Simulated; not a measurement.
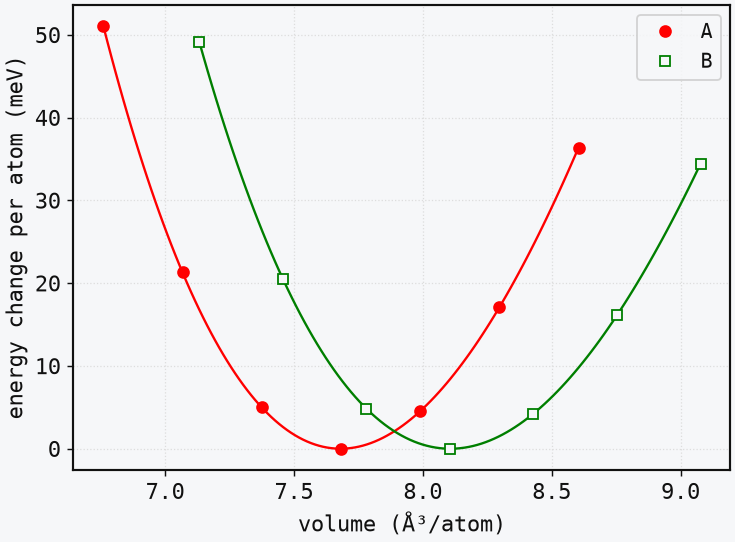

The figure compares two calculations of the energy against volume, each curve from its own zero. The first is for Be, space group P6/mmm (No. 191).

The cell holds 3 atoms.

Calculation: plane-wave DFT, scalar-relativistic PAW made under PBE with cores redone for the functional, no dispersion; the given relaxed cell is scaled uniformly, energy at zero smearing counts from the unscaled cell, pressure at the given Fermi-Dirac smearing is positive in compression. Level: BLYP, no spin polarisation.

- wave cutoff: 420 eV
- smearing width: 0.1 eV
- k mesh: 12×12×16

In the second, the level changes from BLYP to LDA, each curve being scaled from that level's own relaxed cell.

Question: Which of A and B is the second calculation, and what did the change do?

Answer: A. The equilibrium volume falls from 8.11 to 7.68 Å³/atom (−5.3 %) and the bulk modulus rises from 112 to 124 GPa (+11 %). As usual, the local density approximation binds more tightly than this gradient-corrected functional.

V0 and the bulk modulus come from third-order Birch–Murnaghan fits.

Run times: 14 timed runs behind this (inputs of 3 atoms) needed 0.5 to 1.9 s of wall time each (median 0.93 s), on 2 threads of Intel Xeon 6975P-C (Granite Rapids) or Intel Xeon Platinum 8259CL (Skylake/Cascade Lake). The hosts were shared, and the program was a development build.
